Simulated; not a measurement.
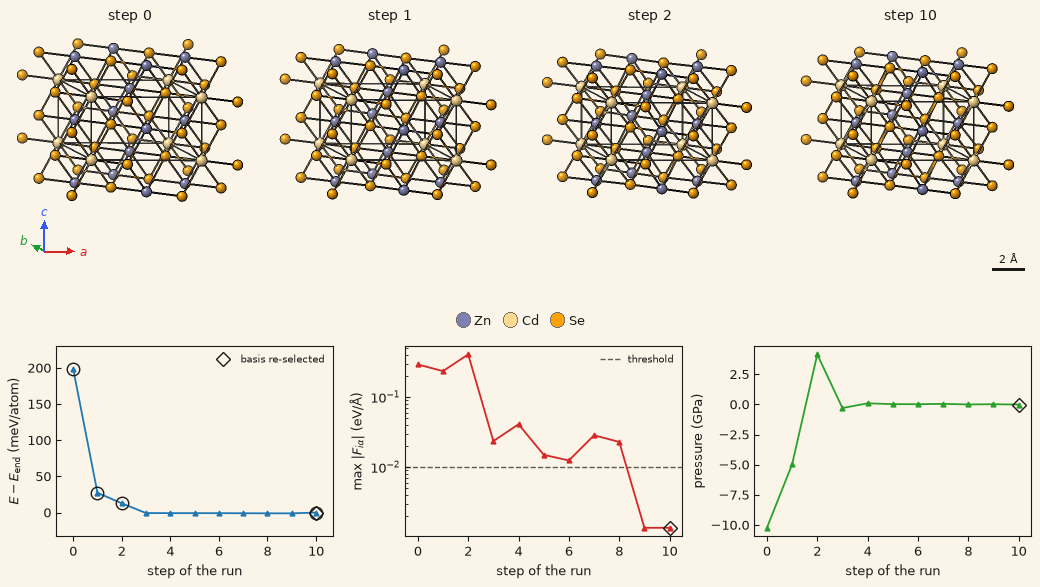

Frames of a relaxation of crystalline Zn₃CdSe₄ (built on the Ca3CdO4-65 type type), marked on the history of the run. The picture is a ball-and-stick view of the cell of the calculation, seen slightly off an axis.

Level of theory: DFT, PBEsol, plane waves, PAW. Settings: plane-wave cutoff 420 eV; k-point mesh 4 × 4 × 6; occupations fermi dirac; smearing width 0.03 eV; no spin polarisation; cell and atoms relaxed; force threshold 0.01 eV/Å; at most 120 steps.

> What happens along the run?

The largest moves relative to the cell, 0.12 Å, are those of Se atoms. Zn and Cd stay in place. Cell: a = b 7.071 → 6.566 Å (−7.1 %), c 4.103 → 3.805 Å (−7.3 %), γ 109.7° → 109.2°. Volume −19.8 %. Near-neighbour distances that change, for instance: Se–Zn 2.860 → 2.524 Å, Se–Zn 2.875 → 2.660 Å, Se–Zn 2.890 → 2.676 Å, Cd–Se 2.906 → 2.721 Å. Among the angles between lasting bonds that change: Zn–Se–Zn 178.8° → 173.6°, Se–Zn–Se 89.1° → 86.1°, Se–Zn–Se 90.9° → 93.9°. The space group stays Cmmm (No. 65). The energy falls by 199 meV per atom in 9 accepted moves (10 points after the start). Largest force component: 0.29 eV/Å at the start, 0.0014 eV/Å at the end. Pressure: −10.23 GPa at the start and −0.01 GPa at the end. At 1 point the geometry stayed and the basis and grid were re-selected for the new cell (energy shift of 1.1 meV per atom at most each time). Energy changes below include the shifts from bases selected anew. From step 0 to 1: Se atoms move most (0.04 Å), volume −13.6 %, energy −171 meV per atom. From step 1 to 2: Se atoms move most (0.07 Å), volume −11.6 %, energy −14.5 meV per atom. From step 2 to 10: Se atoms move most (0.08 Å), volume +5.0 %, energy −12.8 meV per atom.

| step | E − E(0), meV/atom | largest force component, eV/Å | pressure, GPa | volume, Å³/atom | note |
| --- | --- | --- | --- | --- | --- |
| 0 | 0.00 | 0.2923 | -10.23 | 24.152 |  |
| 1 | -171.31 | 0.2349 | -4.97 | 20.856 |  |
| 2 | -185.85 | 0.4068 | 4.14 | 18.442 |  |
| 3 | -199.31 | 0.0235 | -0.30 | 19.402 |  |
| 4 | -199.41 | 0.0408 | 0.09 | 19.308 |  |
| 5 | -199.46 | 0.0149 | 0.02 | 19.325 |  |
| 6 | -199.47 | 0.0124 | 0.02 | 19.326 |  |
| 7 | -199.58 | 0.0284 | 0.04 | 19.330 |  |
| 8 | -199.71 | 0.0228 | 0.00 | 19.363 |  |
| 9 | -199.73 | 0.0014 | 0.01 | 19.369 |  |
| 10 | -198.65 | 0.0014 | -0.01 | 19.369 | same geometry, new basis |

Cost: the PBEsol relaxation behind this (8 atoms in its input) needed 71 s of wall time on 4 threads of Arm Neoverse V2, with a peak memory of 0.82 GiB. The command was `dft run input.yaml --threads 4 --pin off --max-ram 4608MiB --backend cpu --events-out ev --progress --plain --runs-dir out`. The host was shared, so the time is rough. The program was a development build.
